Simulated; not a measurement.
System: Cu.

Method: a formula put on the sites of a structure type, uncorrected energy per atom over the elements' standard states (H N O F Cl as gases), plane-wave PAW DFT, cell and atoms relaxed at 0 K and 0 GPa, spin start parallel or as listed, metals to 4 meV/atom. Level: PBE, no spin polarisation.

- wave cutoff: 420 eV

The names give the starting types; a cell can relax into another structure.

Describe the result: the energy above the element's standard state of each starting structure type. The cases: Bi type; Sb type; alpha-boron type.

The lowest is Sb type; the next, Bi type, is 0.038 eV/atom higher.

| starting structure type | energy above the element's standard state (eV/atom) | volume per atom (Å³) | final space group number |
| --- | --- | --- | --- |
| Bi type | 0.038 | 12.01 | 139 |
| Sb type | 0.000 | 11.96 | 225 |
| alpha-boron type | 0.567 | 15.66 | 166 |

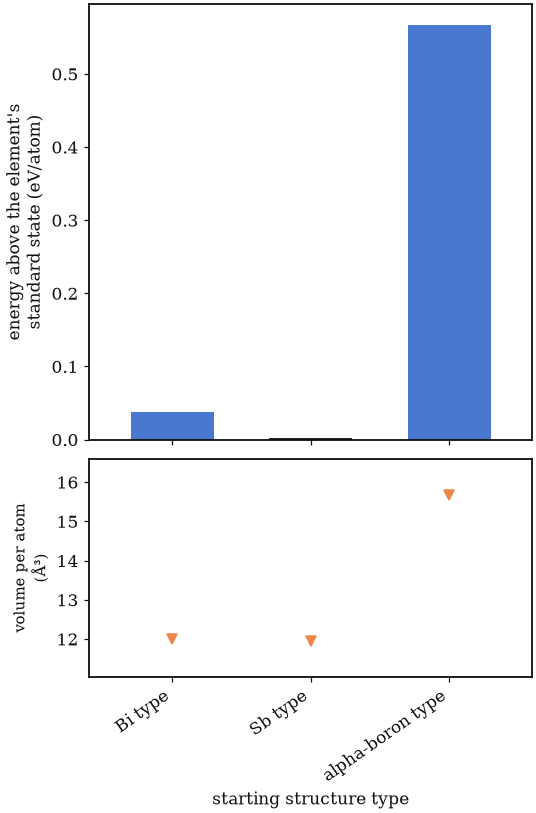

Timing: 3 timed runs behind this (PBE cell relaxation) needed 6.1 to 75 s of wall time each, on 1 to 4 threads (processor not recorded). The program was a development build.
